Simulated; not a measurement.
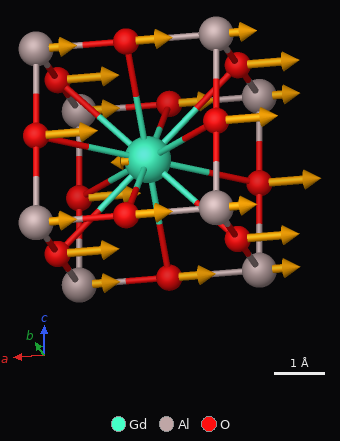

The lowest optical mode of a crystal of GdAlO$_{3}$ (a generated structure), space group Pm-3m (No. 221), at the zone centre. The orange arrows are the displacements of the atoms (eigenvector over the root of the mass), of arbitrary overall length and sign. Style: ball-and-stick. Shown: the cell of the calculation, from a free direction.

Computed with DFT PBE, scalar-relativistic, plane waves, PAW.

Input file:
```yaml
crystal:
  lattice:
    - [3.73719197, 0.0, 0.0]
    - [0.0, 3.73719197, 0.0]
    - [0.0, 0.0, 3.73719197]
  atoms:
    - { symbol: Gd, position: [0.5, 0.5, 0.5], spin: 7.57 }
    - { symbol: Al, position: [0.0, 0.0, 0.0] }
    - { symbol: O, position: [0.5, 0.0, 0.0] }
    - { symbol: O, position: [0.0, 0.5, 0.0] }
    - { symbol: O, position: [0.0, 0.0, 0.5] }
basis:
  ecutwfc: 420
kpoints:
  mp_grid: { grid: [8, 8, 8] }
hamiltonian:
  xc: pbe
scf:
  occupations: { method: gaussian, width: 0.02 }
output:
  eigenvalues: true
  populations: true
magnetization:
  spin_polarized: true
phonons:
  method: dfpt
  dielectric: true
  rigid_motions: translations
  eigenvectors: true
  qmesh: [2, 2, 2]
  temperatures: { t_max: 1000, t_step: 100 }
  qpath:
    path:
      - [[0.0, 0.0, 0.0], [0.0, 0.5, 0.0], [0.5, 0.5, 0.0], [0.0, 0.0, 0.0], [0.5, 0.5, 0.5], [0.0, 0.5, 0.0]]
      - [[0.5, 0.5, 0.5], [0.5, 0.5, 0.0]]
    npoints: 8
```

Run as
```bash
dft run input.yaml --threads 1 --pin off --max-ram 2560MiB --backend cpu --events-out ev --progress --plain --runs-dir out
```

Frequencies are those without the non-analytic (LO–TO) term.

Q: Is the structure stable against all modes at this point?

A: No. This is the T₁u mode (triply degenerate; one member of the set is drawn) at 40i cm⁻¹, the lowest optical level, infrared-active by symmetry. All motion is along a; the kinetic energy is shared as O 58 %, Gd 31 %, Al 11 %. The frequency is imaginary, so the structure is unstable against this distortion. Freezing in the drawn pattern lowers the space group from Pm-3m to P4mm (No. 99). Its infrared intensity is 46 (D/Å)²/amu for the set.

Time and hardware: the PBE phonon run behind this took 8.7 min on one thread of Intel Xeon 6975P-C (Granite Rapids), with a peak memory of 1.7 GiB. The host was shared with other jobs. The program was a development build.
